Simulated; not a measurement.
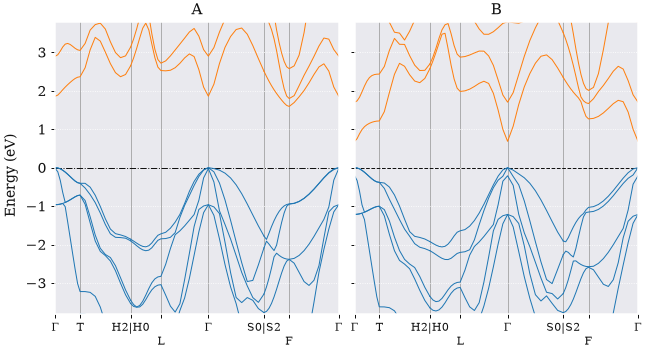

Band structures of two compounds with space group R3m and 4 atoms in the cell that differ in one element, each in its own cell. Zero is the valence-band top, or the Fermi level for a metal. Level of theory: DFT, PBE, plane waves, PAW, no spin polarisation.

Which panel is which compound? They are AlGaP2 and InGaP2.

A is AlGaP2; B is InGaP2. Gaps along the path: AlGaP2 1.59 eV (indirect), at 20.4 Å³ per atom; InGaP2 0.68 eV (direct), at 23.0 Å³ per atom. Going from Al to the heavier In narrows the gap by 0.91 eV.

Run times: of two timed runs behind this (PBE band structure; inputs of 4 atoms), the shorter needed 17 s of wall time and the longer 23 s, on 2 threads of Arm Neoverse N1. The hosts were shared, and the program was a development build.
